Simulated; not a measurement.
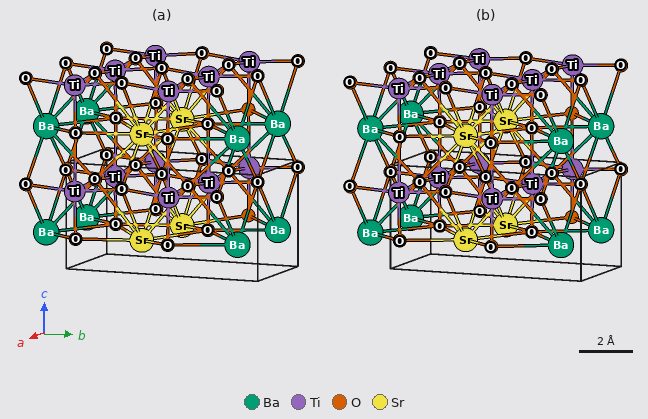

The structure of crystalline BaSrTi2O6 (built on the tetragonal perovskite A host type) before (left) and after (right) a relaxation, at one scale.

Style: ball-and-stick. Shown: the cell of the calculation, repeated 2 × 1 × 2 with one cell outlined, slightly off an axis.

These are results of DFT, r2SCAN, plane waves, PAW, not measurements.

Input file:
```yaml
crystal:
  lattice:
    - [3.9554852142, 0.0, 0.0]
    - [0.0, 7.9082614191, 0.0]
    - [0.0, 0.0, 4.0939089896]
  atoms:
    - { symbol: Ba, position: [0.5, 0.0, 0.4143127987] }
    - { symbol: Ti, position: [0.0, 0.74517327, 0.898122927] }
    - { symbol: O, position: [0.5, 0.7435574896, 0.9418939948] }
    - { symbol: O, position: [0.0, 0.0, 0.9353738739] }
    - { symbol: O, position: [0.0, 0.7406438592, 0.4513155688] }
    - { symbol: Sr, position: [0.5, 0.5, 0.3968846229] }
    - { symbol: Ti, position: [0.0, 0.25482673, 0.898122927] }
    - { symbol: O, position: [0.5, 0.2564425104, 0.9418939948] }
    - { symbol: O, position: [0.0, 0.5, 0.9507697433] }
    - { symbol: O, position: [0.0, 0.2593561408, 0.4513155688] }
kpoints:
  mp_grid: { grid: [6, 4, 6] }
hamiltonian:
  xc: r2scan
scf:
  occupations: { method: fermi_dirac, width: 0.02 }
relax:
  f_tol: 0.005
  cell: {}
```

Launched with:
```bash
dft run input.yaml --threads 2 --pin off --max-ram 29491MiB --backend cpu --events-out ev --progress --plain --runs-dir out
```

**Describe what moved and what it gained.**

Over 7 accepted moves (11 points after the start) the energy falls by 4.0 meV per atom. Largest force component: 0.12 eV/Å at the start, 0.00084 eV/Å at the end. The pressure goes from −3.56 to 0.01 GPa. The line search rejected the trial steps at points 3, 4, 7 of the run, counted from 0. The SCF was repeated once at an unchanged geometry on a basis and grid sized afresh for the cell, which shifted the energy by 0.2 meV per atom at most. Sr6 moves most relative to the cell: 0.051 Å along +c. By element the largest moves are Sr 0.051 Å, O 0.028 Å, Ti 0.027 Å, Ba 0.020 Å. Cell: a 3.955 → 3.940 Å (−0.4 %), b 7.908 → 7.876 Å (−0.4 %), c 4.094 → 4.010 Å (−2.0 %). Volume −2.8 %. Among the contacts that change: Ti2–O5 2.265 → 2.164 Å, Sr6–O9 3.009 → 2.911 Å, O3–Sr6 2.948 → 2.851 Å, Ba1–O3 2.963 → 2.904 Å. Bond angles that change, for instance: Ti2–O9–Ti7 167.3° → 170.7°, Sr6–O9–Sr6 82.2° → 85.2°, O4–Ti7–O9 169.3° → 172.1°. The space group stays Pmm2 (No. 25).

The r2SCAN relaxation behind this (10 atoms in its input) took 4.4 min (wall time) on 2 threads of AMD EPYC 7R13 (Zen 3), with a peak memory of 0.93 GiB. The machine was shared with other jobs. The program was a development build.
